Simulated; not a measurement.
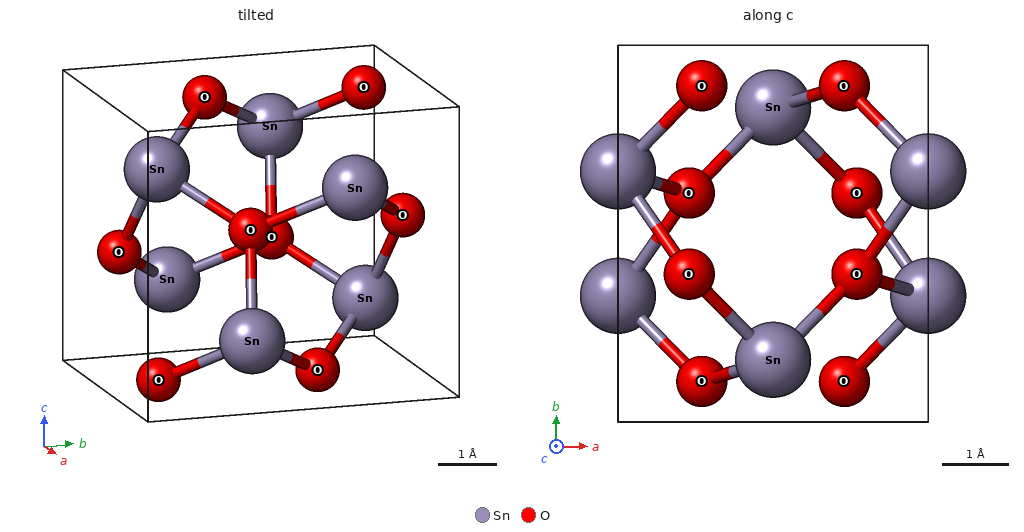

Ball-and-stick model, viewed slightly off an axis and along the c axis. Lines trace the edges of the conventional unit cell.

SnO$_{2}$, space group Pbcn (No. 60), a = 4.731 Å, b = 5.745 Å, c = 5.238 Å, α = 90.00°, β = 90.00°, γ = 90.00°. Provenance: a structure type filled with these elements by a generator (whether the compound takes this form wasn't checked). Earlier steps of the study may have refined or changed the cell and positions. The program was used for an electronic-structure calculation on it.

This one geometry was computed with an electronic-structure code (DFT, plane waves, PAW) at five levels of theory: HSE06, PBE0, PBE, r2SCAN and PBE with spin-orbit coupling. It was relaxed beforehand with r2SCAN.

> Which level gives the highest pressure at this volume, and what does that say about its equilibrium volume?

Highest: PBE (7.9 GPa) and PBE with spin-orbit coupling (7.8 GPa), which points to the largest equilibrium volume. Lowest, with the smallest volume: HSE06 (-1.5 GPa) and PBE0 (-1.6 GPa). Levels within 0.5 GPa of each other can't be told apart.

> How does the band gap change with the level of theory?

PBE: a gap of 1.41 eV, indirect; PBE with spin-orbit coupling: a gap of 1.41 eV, indirect; r2SCAN: a gap of 2.07 eV, indirect; HSE06: a gap of 3.13 eV, direct; PBE0: a gap of 3.84 eV, direct.

> Collect the results in a table.

| level | cutoff (eV) | k-mesh of the run's cell | gap (eV) | pressure (GPa) |
| --- | --- | --- | --- | --- |
| HSE06 | 420 | 4×4×4 | 3.13 | -1.5 |
| PBE0 | 420 | 4×4×4 | 3.84 | -1.6 |
| PBE | 420 | 6×6×4 | 1.41 | 7.9 |
| r2SCAN | 500 | 6×6×4 | 2.07 | 0.0 |
| PBE with spin-orbit coupling | 420 | 6×6×4 | 1.41 | 7.8 |

Gaps are taken on the k-mesh, the band path or extra points of each run.

Time and hardware: 5 timed runs behind this (inputs of 12 atoms) needed 7.3 s to 3.6 min of wall time each (median 44 s), on one NVIDIA H100 GPU, with 2 threads of AMD EPYC 7R13 (Zen 3). For example: PBE band structure, 7.3 s; r2SCAN single point, 32 s; PBE0 single point, 3.3 min; HSE06 single point, 3.6 min. This isn't a like-for-like benchmark. The hosts were shared with other jobs. The program was a development build.
